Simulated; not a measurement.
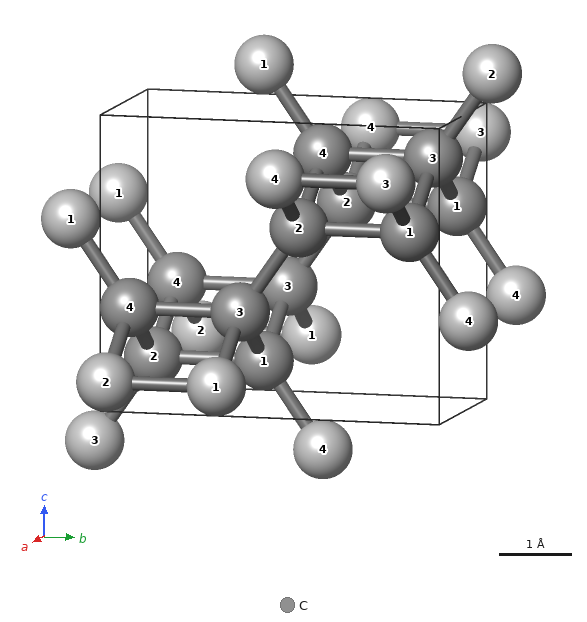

Figure 1. The structure as given in the input (ball-and-stick view of the cell 2 times as large as that of the calculation, set on its symmetry axes, seen slightly off an axis; neighbours outside the cell are drawn fainter; atoms are numbered from 1 in the order of the input). Near neighbours in the crystal (not all of them lie inside the picture): C has 4 C at 1.50 to 1.61 Å.

Run report: C, geometry relaxation (part 1 of 2)

- system: C (Imma, 4 atoms in the cell)
- method: DFT PBE, scalar-relativistic, plane waves, PAW, no spin polarisation

The structure was made by a generator, so it may or may not be a known phase. Figures and captions count atoms from 1; the log counts them from 0 in places.

What the program printed:
```
Engine: dft, aarch64-unknown-linux-gnu
Pseudopotentials: kind: paw
Pseudopotential: C, paw, valence charge 4, recommended cutoff 420 eV (normal), C.paw
Functional definition: PBE
  parameter kappa = 0.804
  parameter beta = 0.06672455060314922
  exchange = pbe_x(kappa = kappa, mu = beta*pi^2/3)
  correlation = pbe_c(beta = beta)
Crystal: 4 atoms, lattice volume = 26.448 Å³
Basis set: ecut = 420 eV, 503 PW (Γ), exchange–correlation on 48×48×48 points (8 copies of the dense FFT grid, shifted against one another)
Bands: 12, of which v1, the nominal top of the filled ones, is band 8 counted from 1 (7 counted from 0)
Symmetry: 8 space group operations
Space group: Imma (ITA 74), of the structure as read, at distance tolerance 3.0e-5 Å
k-points: 171 of 1000
Non-local potential: C, projectors of the file, l = 0: 2, l = 1: 2, l = 2: 1
PAW form: soft (Blöchl's): semilocal exchange-correlation on the pseudo side does not see the compensation charge
PAW one-centre angular grid: C, 110 points (default); XC on 64 Gauss nodes
Initial density: superposition of atomic densities (neutral atoms: chi_scale 0, normalization atom), corrected by the library's trained network
Initial wavefunctions: pseudopotential atomic-orbital guess
Functional: x = pbe(κ = 0.804, μ = 0.2195149727645171), c = pbe(β = 0.06672455060314922)
SCF iter   1: F=—  HF=-1001.785521 eV  |F-HF|=—  |Δ(HF+E_count)|=         —  Δρ=8.31e-3  dr2=8.51e-3  ethr=1.77e-3  ⟨swp⟩=5.8  Hψ=11710  notcnv=0
preconditioner: auto → none  [insulator: Δε(μ)=2.781 eV  Ē_g=15.959 eV  σ=0.020 eV  W_gap=1.00  n_scr=4 (ndim 8)  ℏωp=28.9 eV  f_vac=0.000  D(μ)=0.00/eV (n_scr^D=0)  ε∞_Penn≈4.3]
SCF iter   2: F=—  HF=-1001.784945 eV  |F-HF|=—  |Δ(HF+E_count)|=   5.77e-4  Δρ=3.80e-3  dr2=1.50e-3  ethr=5.32e-5  ⟨swp⟩=2.6  Hψ=4792  notcnv=0
SCF iter   3: F=—  HF=-1001.785395 eV  |F-HF|=—  |Δ(HF+E_count)|=   4.50e-4  Δρ=4.12e-4  dr2=1.67e-5  ethr=9.39e-6  ⟨swp⟩=2.9  Hψ=3998  notcnv=0
SCF iter   4: F=—  HF=-1001.785427 eV  |F-HF|=—  |Δ(HF+E_count)|=   3.26e-5  Δρ=7.92e-5  dr2=5.81e-7  ethr=1.05e-7  ⟨swp⟩=2.3  Hψ=3288  notcnv=0
iter 5 did not close the SCF: its close was put off for the readings that it lacked (scf_convergence_deferred on its scf_iter line)
SCF iter   5: F=-1001.785428 eV  HF=-1001.785428 eV  |F-HF|=1.85e-10  |Δ(HF+E_count)|=   1.15e-6  Δρ=8.87e-6  dr2=1.92e-8  ethr=3.63e-9  ⟨swp⟩=2.0  Hψ=3410  notcnv=0
SCF iter   6: F=-1001.785428 eV  HF=-1001.785428 eV  |F-HF|=7.05e-11  |Δ(HF+E_count)|=   5.74e-9  Δρ=1.34e-6  dr2=3.32e-10  ethr=1.20e-10  ⟨swp⟩=6.0  Hψ=12069  notcnv=0
SCF 1 converged in 6 iterations: F = -1001.785428 eV  dr2 = 3.32e-10
  greatest PAW one-centre occupation: 0.645 electrons in one spin orbital (limit 2), on the C atom at site 2 (counted from 0), in its partial waves of l = 0
relax step   1: F+E_penalty+E_count = -1001.78542831 eV  Δ(F+E_penalty+E_count) = +0.000e0 eV  max|allowed force component| = 1.238e-2 eV/Å  Δτ_max = 0.0000 Å  P = -0.046 GPa  Ω = 26.448 Å³  (6 SCF iters, dr2 threshold 1.00e-7 eV, accepted)
Crystal: 4 atoms, lattice volume = 26.450 Å³
Initial density: handed on by an earlier stage of this run
Initial wavefunctions: those handed on with the density
iter 1 solved again at ethr=1.31e-7 eV; its pass at ethr=3.10e-3 eV (dr2=2.09e-5 eV) is discarded
SCF iter   1: F=—  HF=-1001.785483 eV  |F-HF|=—  |Δ(HF+E_count)|=         —  Δρ=3.91e-4  dr2=2.05e-5  ethr=1.31e-7  ⟨swp⟩=2.2  Hψ=16584  notcnv=0
preconditioner: auto → none  [insulator: Δε(μ)=2.726 eV  Ē_g=15.956 eV  σ=0.020 eV  W_gap=1.00  n_scr=4 (ndim 8)  ℏωp=28.9 eV  f_vac=0.004  D(μ)=0.00/eV (n_scr^D=0)  ε∞_Penn≈4.3]
SCF iter   2: F=—  HF=-1001.785492 eV  |F-HF|=—  |Δ(HF+E_count)|=   8.88e-6  Δρ=1.66e-4  dr2=2.50e-6  ethr=1.28e-7  ⟨swp⟩=2.4  Hψ=3274  notcnv=0
SCF iter   3: F=-1001.785493 eV  HF=-1001.785493 eV  |F-HF|=3.86e-8  |Δ(HF+E_count)|=   2.40e-7  Δρ=3.99e-5  dr2=1.34e-7  ethr=9.13e-10  ⟨swp⟩=7.4  Hψ=13186  notcnv=0
SCF 2 converged in 3 iterations: F = -1001.785493 eV  dr2 = 1.34e-7
  greatest PAW one-centre occupation: 0.645 electrons in one spin orbital (limit 2), on the C atom at site 3 (counted from 0), in its partial waves of l = 0
relax step   2: F+E_penalty+E_count = -1001.78549257 eV  Δ(F+E_penalty+E_count) = -6.426e-5 eV  max|allowed force component| = 3.036e-3 eV/Å  Δτ_max = 0.0009 Å  P = -0.029 GPa  Ω = 26.450 Å³  energy of the carried Pulay correction = -1.273e-5 eV  (3 SCF iters, dr2 threshold 1.46e-7 eV, accepted)
Crystal: 4 atoms, lattice volume = 26.449 Å³
iter 1 solved again at ethr=2.14e-8 eV; its pass at ethr=3.10e-3 eV (dr2=3.43e-6 eV) is discarded
SCF iter   1: F=—  HF=-1001.785490 eV  |F-HF|=—  |Δ(HF+E_count)|=         —  Δρ=1.75e-4  dr2=3.46e-6  ethr=2.14e-8  ⟨swp⟩=2.1  Hψ=16418  notcnv=0
preconditioner: auto → none  [insulator: Δε(μ)=2.716 eV  Ē_g=15.957 eV  σ=0.020 eV  W_gap=1.00  n_scr=4 (ndim 8)  ℏωp=28.9 eV  f_vac=0.004  D(μ)=0.00/eV (n_scr^D=0)  ε∞_Penn≈4.3]
SCF iter   2: F=—  HF=-1001.785502 eV  |F-HF|=—  |Δ(HF+E_count)|=   1.25e-5  Δρ=7.86e-5  dr2=5.26e-7  ethr=2.14e-8  ⟨swp⟩=2.1  Hψ=3174  notcnv=0
SCF iter   3: F=—  HF=-1001.785502 eV  |F-HF|=—  |Δ(HF+E_count)|=   9.19e-8  Δρ=1.59e-5  dr2=2.39e-8  ethr=3.29e-9  ⟨swp⟩=1.2  Hψ=2259  notcnv=0
SCF iter   4: F=-1001.785502 eV  HF=-1001.785502 eV  |F-HF|=2.28e-10  |Δ(HF+E_count)|=   7.57e-9  Δρ=1.85e-6  dr2=3.25e-10  ethr=1.47e-10  ⟨swp⟩=7.9  Hψ=11062  notcnv=0
SCF 3 converged in 4 iterations: F = -1001.785502 eV  dr2 = 3.25e-10
relax step   3: F+E_penalty+E_count = -1001.78550237 eV  Δ(F+E_penalty+E_count) = -9.799e-6 eV  max|allowed force component| = 1.778e-3 eV/Å  Δτ_max = 0.0003 Å  P = -0.003 GPa  Ω = 26.449 Å³  energy of the carried Pulay correction = -8.332e-6 eV  (4 SCF iters, dr2 threshold 2.35e-8 eV, accepted)
Initial wavefunctions: pseudopotential atomic-orbital guess (no wavefunctions were taken with the density)
iter 1 solved again at ethr=1.64e-7 eV; its pass at ethr=3.10e-3 eV (dr2=2.62e-5 eV) is discarded
SCF iter   1: F=—  HF=-1001.785437 eV  |F-HF|=—  |Δ(HF+E_count)|=         —  Δρ=1.27e-5  dr2=3.77e-9  ethr=1.64e-7  ⟨swp⟩=3.4  Hψ=17917  notcnv=0
eigensolver tolerance schedule: the retry pair's looser diagonalisation over-reported the residual by 6946.53 of it (diagonalisation noise at 0.58 of the residual, at the tolerance the schedule requests for it); recorded, not acted on — ethr = c·dr2/N_el stays at c = 1.0e-1
SCF iter   2: F=—  HF=-1001.785450 eV  |F-HF|=—  |Δ(HF+E_count)|=   1.30e-5  Δρ=6.50e-6  dr2=9.78e-10  ethr=2.35e-11  ⟨swp⟩=2.9  Hψ=4265  notcnv=0
SCF iter   3: F=-1001.785450 eV  HF=-1001.785450 eV  |F-HF|=3.41e-13  |Δ(HF+E_count)|=   2.81e-8  Δρ=3.12e-7  dr2=1.38e-11  ethr=1.00e-12  ⟨swp⟩=5.2  Hψ=10892  notcnv=0
SCF 4 converged in 3 iterations: F = -1001.785450 eV  dr2 = 1.38e-11
relax step   4: F+E_penalty+E_count = -1001.78545008 eV  Δ(F+E_penalty+E_count) = +5.229e-5 eV  max|allowed force component| = 1.844e-3 eV/Å  Δτ_max = 0.0000 Å  P = -0.003 GPa  Ω = 26.449 Å³  stress off target by 5.43e-2 GPa  SCF on the basis re-selected at this cell (its energy is not comparable with the rows above)  (3 SCF iters)
basis re-selected at this cell: Δ(F+E_penalty+E_count) = +5.229e-5 eV, ΔP = -0.001 GPa vs the last step (what re-selecting the basis moved, of the pressure what is left beyond the Pulay correction that the steps carried, after the strain that the cell walked since its last selection, with what the two solves' SCF thresholds leave and, on support functions, any second-order correction that the steps lacked; it is no measure of the basis error at this ecutwfc). This SCF's stress stands 5.43e-2 GPa from its target on what of the cell is left free (relax.cell.stress_tol is 5.00e-2 GPa) and its largest allowed force component is 1.84e-3 eV/Å (relax.f_tol is 1.00e-2 eV/Å): not within both, so this SCF does not close the relaxation
iter 1 solved again at ethr=1.73e-10 eV; its pass at ethr=3.10e-3 eV (dr2=2.77e-8 eV) is discarded
SCF iter   1: F=—  HF=-1001.785439 eV  |F-HF|=—  |Δ(HF+E_count)|=         —  Δρ=1.95e-5  dr2=3.39e-8  ethr=1.73e-10  ⟨swp⟩=3.1  Hψ=17555  notcnv=0
preconditioner: auto → none  [insulator: Δε(μ)=2.718 eV  Ē_g=15.957 eV  σ=0.020 eV  W_gap=1.00  n_scr=4 (ndim 8)  ℏωp=28.9 eV  f_vac=0.004  D(μ)=0.00/eV (n_scr^D=0)  ε∞_Penn≈4.3]
SCF iter   2: F=-1001.785452 eV  HF=-1001.785452 eV  |F-HF|=1.41e-9  |Δ(HF+E_count)|=   1.28e-5  Δρ=9.19e-6  dr2=6.27e-9  ethr=4.61e-11  ⟨swp⟩=5.9  Hψ=11807  notcnv=0
SCF 5 converged in 2 iterations: F = -1001.785452 eV  dr2 = 6.27e-9
relax step   5: F+E_penalty+E_count = -1001.78545202 eV  Δ(F+E_penalty+E_count) = -1.947e-6 eV  max|allowed force component| = 4.953e-4 eV/Å  Δτ_max = 0.0000 Å  P = +0.004 GPa  Ω = 26.449 Å³  energy of the carried Pulay correction = +1.339e-6 eV  (2 SCF iters, dr2 threshold 7.37e-9 eV, accepted)
iter 1 solved again at ethr=1.62e-7 eV; its pass at ethr=3.10e-3 eV (dr2=2.59e-5 eV) is discarded
SCF iter   1: F=—  HF=-1001.785433 eV  |F-HF|=—  |Δ(HF+E_count)|=         —  Δρ=9.23e-6  dr2=6.27e-9  ethr=1.62e-7  ⟨swp⟩=3.4  Hψ=17926  notcnv=0
eigensolver tolerance schedule: the retry pair's looser diagonalisation over-reported the residual by 4130.61 of it (diagonalisation noise at 0.28 of the residual, at the tolerance the schedule requests for it); recorded, not acted on — ethr = c·dr2/N_el stays at c = 1.0e-1
SCF iter   2: F=—  HF=-1001.785445 eV  |F-HF|=—  |Δ(HF+E_count)|=   1.15e-5  Δρ=4.54e-6  dr2=1.35e-9  ethr=3.92e-11  ⟨swp⟩=2.8  Hψ=4062  notcnv=0
SCF iter   3: F=-1001.785445 eV  HF=-1001.785445 eV  |F-HF|=6.93e-12  |Δ(HF+E_count)|=  7.11e-10  Δρ=3.48e-7  dr2=1.01e-11  ethr=1.00e-12  ⟨swp⟩=5.1  Hψ=11018  notcnv=0
SCF 6 converged in 3 iterations: F = -1001.785445 eV  dr2 = 1.01e-11
relax step   6: F+E_penalty+E_count = -1001.78544491 eV  Δ(F+E_penalty+E_count) = +7.117e-6 eV  max|allowed force component| = 4.767e-4 eV/Å  Δτ_max = 0.0000 Å  P = +0.004 GPa  Ω = 26.449 Å³  stress off target by 2.59e-2 GPa  SCF on the basis re-selected at this cell (its energy is not comparable with the rows above)  (3 SCF iters)
```

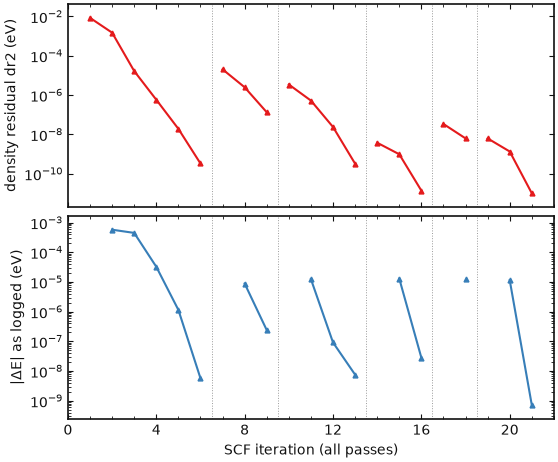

Figure 2. Convergence of the self-consistent field: density residual dr2 and size of the energy change against the SCF iteration. The dotted lines part the SCF passes of the relaxation: geometry steps, rejected trials and re-solves on a re-selected basis. The 6 passes take 2 to 6 iterations each, 21 in all.

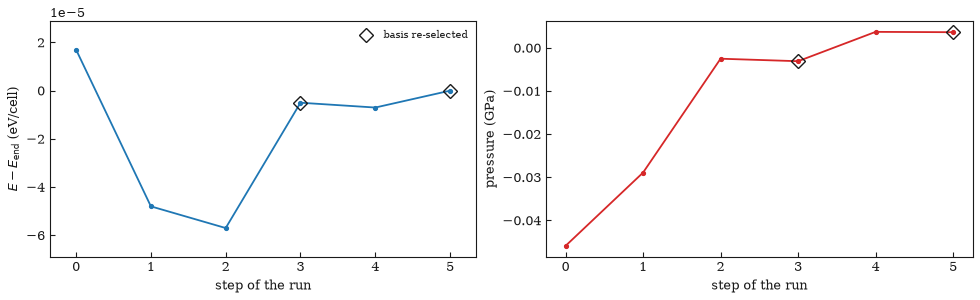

Figure 3. Progress of the relaxation, step by step (the first geometry is step 0 here and step 1 in the log). No atom moves by more than 0.005 Å relative to the cell. The space group stays Imma (No. 74). After 3 geometry steps the energy has fallen by next to nothing (0.0 meV per cell of the calculation). The largest force component goes from 0.012 to 0.00048 eV/Å. Pressure: −0.05 GPa at the start and 0.00 GPa at the end. 1 further SCF at an unchanged geometry re-selected the plane-wave basis for the new cell. The energy change given includes the shifts at the re-selections in mid-walk, which come without any move. A last SCF at the same geometry on a re-selected plane-wave basis shifts the energy by +0.0 meV per cell of the calculation.

Time and hardware: the PBE cell relaxation behind this (4 atoms in its input) took 19 s on one thread of Arm Neoverse V2, with a peak memory of 0.33 GiB. The command was `dft run input.yaml --threads 1 --pin off --max-ram 2560MiB --backend cpu --events-out ev --progress --plain --runs-dir out`. The host was shared with other jobs. The program was a development build.
